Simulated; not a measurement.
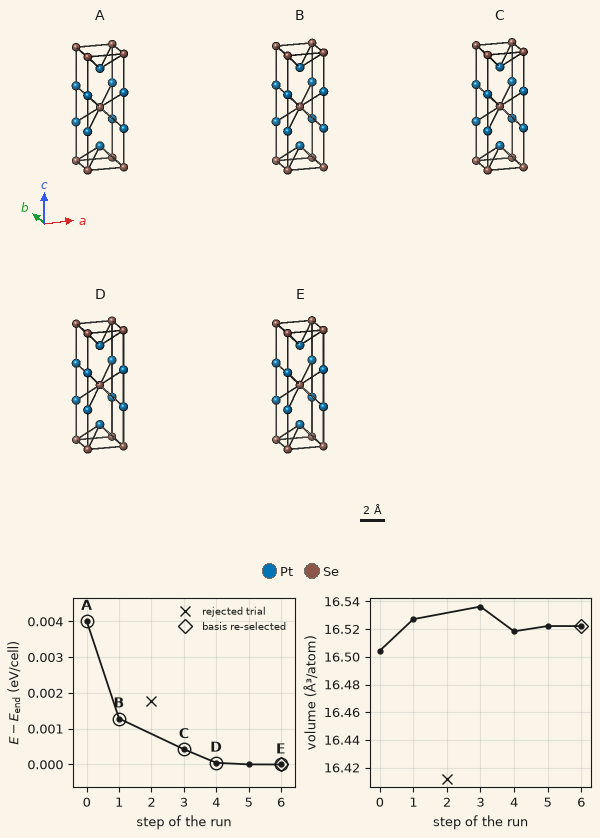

Frames of a relaxation of crystalline Pt$_{2}$Se (built on the MoSi2 (C11b)_139 type), marked on the history of the run. A ball-and-stick model of the conventional cell (2 times the calculation's cell), seen slightly off an axis. Lengths and directions refer to the drawn axes.

Case: MoSi2 (C11b) type (I4/mmm, No. 139).

Theory: DFT PBE, scalar-relativistic, plane waves, PAW. Set-up: plane-wave cutoff 420 eV; k-point mesh 20 × 20 × 20; occupations gaussian; smearing width 0.1 eV; no spin polarisation; cell and atoms relaxed; force threshold 0.01 eV/Å; at most 80 steps.

> Describe the path.

The energy falls by 4.0 meV per cell of the calculation in 4 accepted moves (6 points after the start). The largest force component goes from 0.018 to 0.00039 eV/Å. The pressure goes from 0.12 to 0.00 GPa. The line search rejected the trial step at point 2 of the run, counted from 0. The SCF was repeated once at an unchanged geometry on a basis and grid sized afresh for the cell, which shifted the energy by less than 0.05 meV per cell of the calculation at most. The largest moves relative to the cell, 0.006 Å, are those of Pt atoms. Se stays in place. The volume changes by +0.1 %, with a = b 3.173 → 3.136 Å (−1.2 %), c 9.835 → 10.081 Å (+2.5 %). Near-neighbour distances that change, for instance: Pt–Se 2.736 → 2.741 Å. Among the angles between lasting bonds that change: Se–Pt–Se 110.2° → 108.0°. The space group stays I4/mmm (No. 139). The run took 7 min on 1 thread of Arm Neoverse V1, with other jobs on the host, peak memory 0.93 GiB. Energy changes below include the shifts from bases selected anew. From step 0 to 1: volume +0.1 %, energy −2.7 meV per cell of the calculation. From step 1 to 3: energy −0.9 meV per cell of the calculation. From step 3 to 4: volume −0.1 %, energy −0.4 meV per cell of the calculation. From step 4 to 6: energy 0.0 meV per cell of the calculation.

```csv
step,"E − E(0), meV/atom","largest force component, eV/Å","pressure, GPa","volume, Å³/atom",note
0,0.00,0.0177,0.12,16.504,
1,-0.91,0.0168,-0.10,16.527,
2,-0.75,0.0790,1.24,16.412,rejected
3,-1.20,0.0025,-0.17,16.536,
4,-1.32,0.0004,0.03,16.518,
5,-1.34,0.0003,0.00,16.522,
6,-1.34,0.0004,0.00,16.522,"same geometry, new basis"
```
